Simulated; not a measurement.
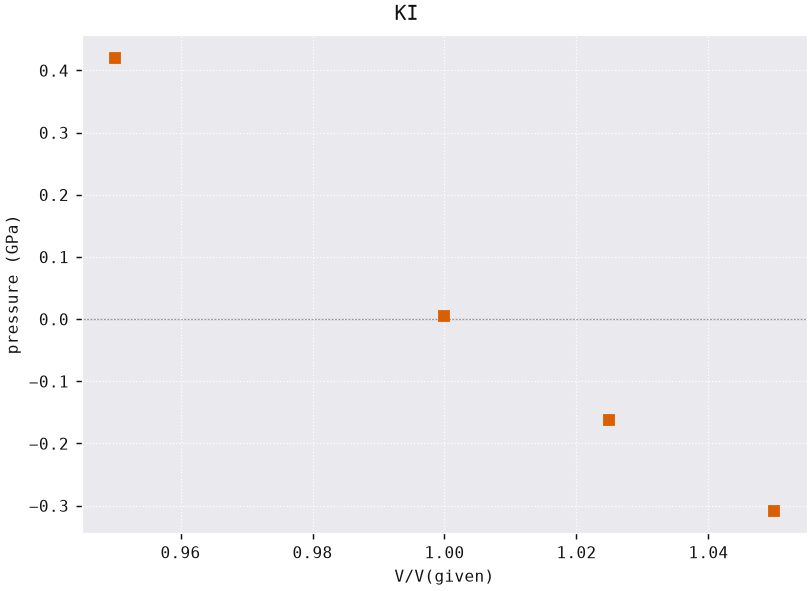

The figure shows the pressure against V/V(given) for KI, space group F-43m (No. 216) (cell built by us, not taken from a database).

Structure:
```yaml
crystal:
  lattice:
    - [0.00000, 3.99456, 3.99456]
    - [3.99456, 0.00000, 3.99456]
    - [3.99456, 3.99456, 0.00000]
  atoms:
    - { symbol: K, position: [0.00000, 0.00000, 0.00000] }
    - { symbol: I, position: [0.25000, 0.25000, 0.25000] }
```

Computed with an electronic-structure code: periodic Kohn-Sham DFT of a crystal at fixed atoms, scaled to the stated factor times the given cell; pressure positive in compression. Level: PBE.

- method: frozen-core PAW
- relativity: scalar
- k mesh: 9×9×9
- occupations: Fermi–Dirac
- smearing width: 0.03 eV
- wave cutoff: 420 eV
- PAW set: soft_2

V(given) is 63.74 Å³/atom.

The point at V/V(given) 0.975 is left out of the plot. What does the calculation give there?

```csv
V/V(given),pressure (GPa)
0.975,0.198
```

Keep in mind: no spin-orbit coupling on heavy atoms.

Time and hardware: 5 timed runs behind this (inputs of 2 atoms) needed 9.4 to 32 s of wall time each (median 14 s), on one thread of Arm Neoverse V1. The hosts were shared, so the times are rough. The program was a development build.
